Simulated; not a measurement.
Phonon calculation of AlH3 (part 1 of 2)

- system: AlH3 (P4/mbm, 8 atoms in the cell)
- method: DFT PBE, scalar-relativistic, plane waves, PAW, no spin polarisation

The structure was made by a generator, so it may or may not be a known phase.

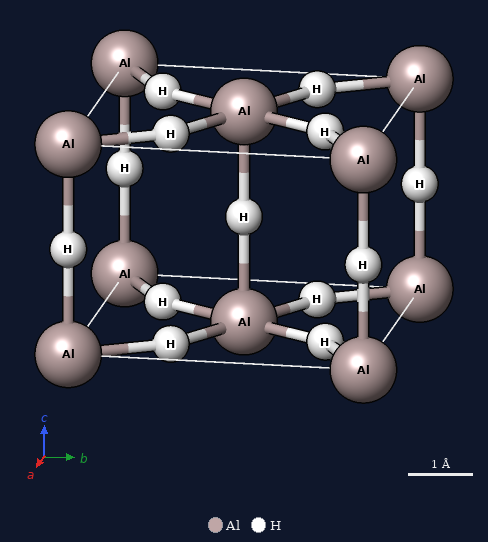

**Figure 1.** The structure as given in the input (ball-and-stick view of the cell of the calculation, seen slightly off an axis). Near neighbours in the crystal (not all of them lie inside the picture): Al has 6 H at 1.72 Å; H has 2 Al at 1.72 Å.

Results in brief

```tsv
quantity	value
outcome	converged
space group (tolerance 0.01 Å)	P4/mbm (127)
electrons treated	12
free energy	−1170.1762 eV
Fermi energy	1.057 eV
gap on the k-point mesh	0.81 eV
ε∞ (xx, yy, zz)	4.10, 4.10, 4.04
Born charges (mean of the diagonal)	Al1, Al2 (2.78 e); H5, H8 (−0.93 e); H3, H4, H6, H7 (−0.92 e)
hardware	1 thread of Arm Neoverse V1, 24 GiB of memory available, shared host
wall time	4.7 min
peak memory	0.77 GiB
```

The input
```yaml
crystal:
  lattice:
    - [4.7177620769, 0.0, 0.0]
    - [0.0, 4.7177620769, 0.0]
    - [0.0, 0.0, 3.4306160193]
  atoms:
    - { symbol: Al, position: [0.5, 0.5, 0.0] }
    - { symbol: Al, position: [0.0, 0.0, 0.0] }
    - { symbol: H, position: [0.8112984656, 0.3112984656, 0.0] }
    - { symbol: H, position: [0.6887015344, 0.8112984656, 0.0] }
    - { symbol: H, position: [0.5, 0.5, 0.5] }
    - { symbol: H, position: [0.1887015344, 0.6887015344, 0.0] }
    - { symbol: H, position: [0.3112984656, 0.1887015344, 0.0] }
    - { symbol: H, position: [0.0, 0.0, 0.5] }
basis:
  ecutwfc: 420
kpoints:
  mp_grid: { grid: [6, 6, 8] }
hamiltonian:
  xc: pbe
scf:
  occupations: { method: fixed }
output:
  eigenvalues: true
phonons:
  method: dfpt
  dielectric: true
  rigid_motions: translations
  eigenvectors: true
  qmesh: [2, 2, 2]
  temperatures: { t_max: 1000, t_step: 100 }
  qpath:
    path:
      - [[0.0, 0.0, 0.0], [0.0, 0.5, 0.0], [0.5, 0.5, 0.0], [0.0, 0.0, 0.0], [0.0, 0.0, 0.5], [0.0, 0.5, 0.5], [0.5, 0.5, 0.5], [0.0, 0.0, 0.5]]
      - [[0.0, 0.5, 0.0], [0.0, 0.5, 0.5]]
      - [[0.5, 0.5, 0.0], [0.5, 0.5, 0.5]]
    npoints: 8
```

Command:
```bash
dft run input.yaml --threads 1 --pin off --max-ram 2048MiB --backend cpu --events-out ev --progress --plain --runs-dir out
```

What the program printed
```
Warning: phonons: the dynamical matrix that this run interpolates holds no multipole term above the dipole-dipole one, and a site of this crystal is no centre of inversion, so its interpolated transverse optical and acoustic branches and sound speeds can stay off near Gamma, and the density of states and the thermodynamics with them. What a run solves at a wave vector of phonons.qpoints, Gamma apart, where the deck admits one, is free of this, and under fd what a larger phonons.supercell samples
Engine: dft, aarch64-unknown-linux-gnu
Pseudopotentials: kind: paw
Pseudopotential: Al, paw, valence charge 3, recommended cutoff 420 eV (normal), Al.paw
Pseudopotential: H, paw, valence charge 1, recommended cutoff 420 eV (normal), H.paw
Functional definition: PBE
  parameter kappa = 0.804
  parameter beta = 0.06672455060314922
  exchange = pbe_x(kappa = kappa, mu = beta*pi^2/3)
  correlation = pbe_c(beta = beta)
Crystal: 8 atoms, lattice volume = 76.356 Å³
Basis set: ecut = 420 eV, 1491 PW (Γ), exchange–correlation on 64×64×48 points (8 copies of the dense FFT grid, shifted against one another)
Bands: 14, of which v1, the nominal top of the filled ones, is band 6 counted from 1 (5 counted from 0)
Symmetry: 16 space group operations
k-points: 148 of 288 (irreducible under 1 space group operation, time reversal used)
Non-local potential: Al, projectors of the file, l = 0: 2, l = 1: 2, l = 2: 1
Non-local potential: H, projectors of the file, l = 0: 2, l = 1: 1
PAW form: soft (Blöchl's): semilocal exchange-correlation on the pseudo side does not see the compensation charge
PAW one-centre angular grid: Al, 110 points (default); XC on 64 Gauss nodes
PAW one-centre angular grid: H, 110 points (default); XC on 64 Gauss nodes
Initial density: superposition of atomic densities (neutral atoms: chi_scale 0, normalization atom), corrected by the library's trained network
Initial wavefunctions: pseudopotential atomic-orbital guess
Functional: x = pbe(κ = 0.804, μ = 0.2195149727645171), c = pbe(β = 0.06672455060314922)
SCF iter   1: F=—  HF=-1170.175213 eV  |F-HF|=—  |Δ(HF+E_count)|=         —  Δρ=1.66e-3  dr2=2.44e-3  ethr=1.77e-3  ⟨swp⟩=4.9  Hψ=10893  notcnv=0  defer=791
preconditioner: auto → none  [insulator: Δε(μ)=0.815 eV  Ē_g=11.016 eV  n_scr=10 (ndim 8)  ℏωp=14.7 eV  f_vac=0.006  ε∞_Penn≈2.8]
SCF iter   2: F=—  HF=-1170.175726 eV  |F-HF|=—  |Δ(HF+E_count)|=   5.13e-4  Δρ=5.14e-4  dr2=1.83e-4  ethr=2.03e-5  ⟨swp⟩=2.7  Hψ=4295  notcnv=0  defer=887
SCF iter   3: F=—  HF=-1170.176121 eV  |F-HF|=—  |Δ(HF+E_count)|=   3.95e-4  Δρ=1.67e-4  dr2=1.40e-5  ethr=1.52e-6  ⟨swp⟩=2.1  Hψ=2862  notcnv=0  defer=887
SCF iter   4: F=—  HF=-1170.176180 eV  |F-HF|=—  |Δ(HF+E_count)|=   5.84e-5  Δρ=9.65e-6  dr2=5.47e-8  ethr=1.17e-7  ⟨swp⟩=2.0  Hψ=2848  notcnv=0  defer=768
SCF iter   5: F=—  HF=-1170.176180 eV  |F-HF|=—  |Δ(HF+E_count)|=   1.67e-7  Δρ=2.07e-6  dr2=2.41e-9  ethr=4.56e-10  ⟨swp⟩=2.0  Hψ=2572  notcnv=0  defer=369
SCF iter   6: F=-1170.176180 eV  HF=-1170.176180 eV  |F-HF|=1.04e-10  |Δ(HF+E_count)|=   1.19e-8  Δρ=2.30e-7  dr2=3.48e-11  ethr=1.00e-12  ⟨swp⟩=10.2  Hψ=15583  notcnv=0
SCF 1 converged in 6 iterations: F = -1170.176180 eV  dr2 = 3.48e-11
  greatest PAW one-centre occupation: 0.383 electrons in one spin orbital (limit 2), on the Al atom at site 1 (counted from 0), in its partial waves of l = 0
DFPT response loops at Γ: preconditioner auto → Resta (q_TF=auto, 2.004 Å⁻¹)  ε∞=8.6 (no band partly filled); β = 1.00, the filter's whole step (`scf.mixing.beta` (0.50) is not read by the response loops at its default; to damp them type it under 1.00, their step now; it binds the ground state too); Broyden in place of MSR1
── the response to a field inside a basis, on 6×6×8 k-points: an SCF that follows is theirs, and a resumed run solves both again ──
Bands: 7, of which v1, the nominal top of the filled ones, is band 6 counted from 1 (5 counted from 0)
k-points: 24 of 288
Initial density: handed on by an earlier stage of this run
Initial wavefunctions: pseudopotential atomic-orbital guess (no wavefunctions were taken with the density)
Eigensolver: Dense (24 Hₖ)
SCF iter   1: F=—  HF=-1170.176983 eV  |F-HF|=—  |Δ(HF+E_count)|=         —  Δρ=2.99e-4  dr2=1.42e-5  ethr=1.00e-1
preconditioner: auto → none  [insulator: Δε(μ)=1.439 eV  Ē_g=7.815 eV  n_scr=10 (ndim 8)  ℏωp=14.7 eV  f_vac=0.010  ε∞_Penn≈4.5]
SCF iter   2: F=—  HF=-1170.176995 eV  |F-HF|=—  |Δ(HF+E_count)|=   1.24e-5  Δρ=1.46e-4  dr2=3.10e-6  ethr=1.18e-7
SCF iter   3: F=-1170.177000 eV  HF=-1170.177000 eV  |F-HF|=3.72e-8  |Δ(HF+E_count)|=   5.17e-6  Δρ=1.01e-5  dr2=2.35e-8  ethr=2.58e-8
SCF 1 converged in 3 iterations: F = -1170.177000 eV  dr2 = 2.35e-8
  greatest PAW one-centre occupation: 0.383 electrons in one spin orbital (limit 2), on the Al atom at site 0 (counted from 0), in its partial waves of l = 0
DFPT response loops at Γ: preconditioner auto → none (the input reference at scf.mixing.eps_inf says where Resta's filter doesn't serve); β = 0.50; Broyden in place of MSR1
NSCF: frozen V_eff on 50 k-points
NSCF: frozen V_eff on 200 k-points
DFPT response loops at q = (0, 0, -0.5) (fractional): preconditioner auto → Resta (q_TF=auto, 2.004 Å⁻¹)  ε∞=8.6 (no band partly filled); β = 1.00, the filter's whole step (`scf.mixing.beta` (0.50) is not read by the response loops at its default; to damp them type it under 1.00, their step now; it binds the ground state too); Broyden in place of MSR1
NSCF: frozen V_eff on 200 k-points
DFPT response loops at q = (0, -0.5, 0) (fractional): mixed as the last ones told, above
NSCF: frozen V_eff on 200 k-points
DFPT response loops at q = (0, -0.5, -0.5) (fractional): mixed as the last ones told, above
NSCF: frozen V_eff on 200 k-points
DFPT response loops at q = (-0.5, -0.5, 0) (fractional): mixed as the last ones told, above
NSCF: frozen V_eff on 200 k-points
DFPT response loops at q = (-0.5, -0.5, -0.5) (fractional): mixed as the last ones told, above
SCF converged after 6 iterations
Free energy (F): -1170.176180 eV
Harris-Foulkes:  -1170.176180 eV  (|F-HF|=1.04e-10)
Internal energy: -1170.176180 eV  (E = F + TS)
E sigma→0 (E₀):  -1170.176180 eV
Fermi energy:    1.056876 eV
--- Per-component energies (eV) ---
  E_band       = -33.799418
  E_kinetic    = 132.417272
  E_local      = -118.200402  (includes V_loc(G=0)·N_el)
  E_nonlocal   = 28.269534
  E_hartree    = 31.859527
  E_xc         = -134.361069
  E_vxc        = -128.754204  (∫ρ·V_xc dr)
  E_paw        = -937.807228  (= ΣΔE_a)
  E_vpaw       = -11.242513  (= ΣTr[D̂ρ^β])
  E_aug_tail   = -0.008153  (compensation charges beyond the density's cutoff)
  E_ewald      = -172.345662
  E_smearing   = -0.000000  (= −TS)
  E_closure    = 0.000000  (closes the sum)
  Σ components = -1170.176180   (vs F -1170.176180, Δ=0.00e0)
--- Band table (eV; the first three rows and the last of 148) ---
  k-point 0: bands = ["-7.8761", "-3.5781", "-2.5519", "-2.5519", "0.0097", "0.4490", "5.8837", "6.2229", "6.4267", "6.4267", "8.0569", "9.2794", "11.2525", "12.9124"]
  k-point 1: bands = ["-7.7157", "-3.4181", "-2.4725", "-2.4725", "-0.1876", "0.0664", "6.0244", "6.1843", "6.5572", "6.5572", "6.6474", "10.6395", "10.6395", "11.4056"]
  k-point 2: bands = ["-7.2547", "-2.9676", "-2.2678", "-2.2678", "-1.5433", "0.2087", "4.1339", "6.4219", "6.9091", "6.9091", "7.5700", "8.7375", "8.7375", "12.8760"]
  k-point 147: bands = ["-3.6191", "-3.6191", "-3.0257", "-3.0257", "-2.7220", "-2.7220", "5.0202", "5.0202", "7.6505", "7.6505", "9.6708", "9.6708", "12.9104", "12.9104"]
--- Phonons (Γ-DFPT): 6 representative perturbations + reference, on 148 of 288 k-points (Σ response iterations 20) ---
  k mesh reduced under 1 symmetry operation, with k and −k counted as one. Each operation leaves every solved perturbation unchanged. A smaller set is not considered because the run solves the response to a homogeneous field
  ASR residual: 6.901e-4 → 0.000e0 eV/Å²; symmetrization residual: 2.136e-7 eV/Å²
  ASR residual per site (eV/Å²): 6.90e-4 6.90e-4 8.34e-5 8.34e-5 3.53e-4 8.34e-5 8.34e-5 3.53e-4
  Γ frequencies (cm⁻¹): 0.00 0.00 0.00 183.80 300.49 300.49 540.01 555.91 572.85 572.85 621.69 665.79 665.79 722.62 722.62 754.06 754.06 982.46 1487.53 1772.99 1772.99 1814.71 1822.31 2002.57
  ε∞ (high-frequency dielectric tensor):
        4.095185     0.000000     0.000000
        0.000000     4.095185     0.000000
        0.000000     0.000000     4.039431
  ε⁰ (static dielectric tensor: ions relaxed, cell fixed):
       10.953365    -0.000000    -0.000000
       -0.000000    10.953365     0.000000
       -0.000000     0.000000    11.531532
  ε⁰ − ε∞ (ionic part):
        6.858180    -0.000000    -0.000000
       -0.000000     6.858180     0.000000
       -0.000000     0.000000     7.492101
  softest optical mode at Γ: 183.80 cm⁻¹; the repairs (sum rule, projections) moved no ω² at Γ by more than (9.84 cm⁻¹)²
  Born effective charges Z* (e; rows j = field, columns β = displacement):
    site 0:
         2.75641    0.32389    0.00000
        -0.32389    2.75641    0.00000
         0.00000    0.00000    2.83585
    site 1:
         2.75641   -0.32389    0.00000
         0.32389    2.75641    0.00000
         0.00000    0.00000    2.83585
    site 2:
        -1.08463    0.45543    0.00000
         0.45543   -1.08463    0.00000
         0.00000    0.00000   -0.60301
    site 3:
        -1.08463   -0.45543    0.00000
        -0.45543   -1.08463    0.00000
         0.00000    0.00000   -0.60301
    site 4:
        -0.58714   -0.04704    0.00000
         0.04704   -0.58714    0.00000
         0.00000    0.00000   -1.62984
    site 5:
        -1.08463    0.45543    0.00000
         0.45543   -1.08463    0.00000
         0.00000    0.00000   -0.60301
    site 6:
        -1.08463   -0.45543    0.00000
        -0.45543   -1.08463    0.00000
         0.00000    0.00000   -0.60301
    site 7:
        -0.58714    0.04704    0.00000
        -0.04704   -0.58714    0.00000
         0.00000    0.00000   -1.62984
  Z* charge neutrality: 4.915e-4 e pre-enforcement
```
